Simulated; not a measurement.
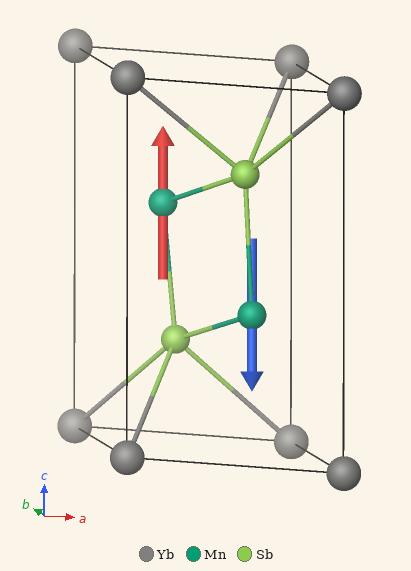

The figure gives a ball-and-stick picture of the atoms, viewed slightly off an axis. Thin lines show the cell (the run's own, in a reduced setting), with boundary atoms drawn in all their periodic places. Arrows are the site magnetic moments above 0.25 μB; longer means larger, and red and blue are up and down (without spin-orbit coupling the axis itself is arbitrary).

This is the lowest state found for YbMn₂Sb₂. Electronic-structure method: unnamed code, DFT, PAW plane waves, PBE+U. Parameters: wavefunction cutoff 420 eV, k-points about 0.34 Å⁻¹ apart, Fermi-Dirac smearing of 0.1 eV, U = 4.96 eV and J = 0.84 eV on Mn d, U = 6.90 eV and J = 0.86 eV on Yb f, collinear spins.

What is the magnetic arrangement?

Answer. Antiferromagnetic (within this cell). Site moments: 1 Mn +3.9 μB and 1 Mn −3.9 μB. The net spin moment of the whole cell is 0.0 μB.

Provenance: a known structure type with the cell strained and the atoms shaken on purpose; not relaxed. The program was used for an electronic-structure calculation on it.

At this level of theory the cell isn't at rest (compressed, at 16 GPa and force components up to 5.5 eV/Å), so its distances can differ from those at equilibrium, the more so the softer the solid, and its magnetic state may change on relaxation.

Time and hardware: the run behind this (5 atoms in its input) took 81 s on one thread of Intel Xeon Platinum 8259CL (Skylake/Cascade Lake). Command: `dft run input.yaml --threads 1 --pin off --max-ram 2560MiB --backend cpu --events-out ev --progress --plain --runs-dir out`. The host was shared, and the program was a development build.
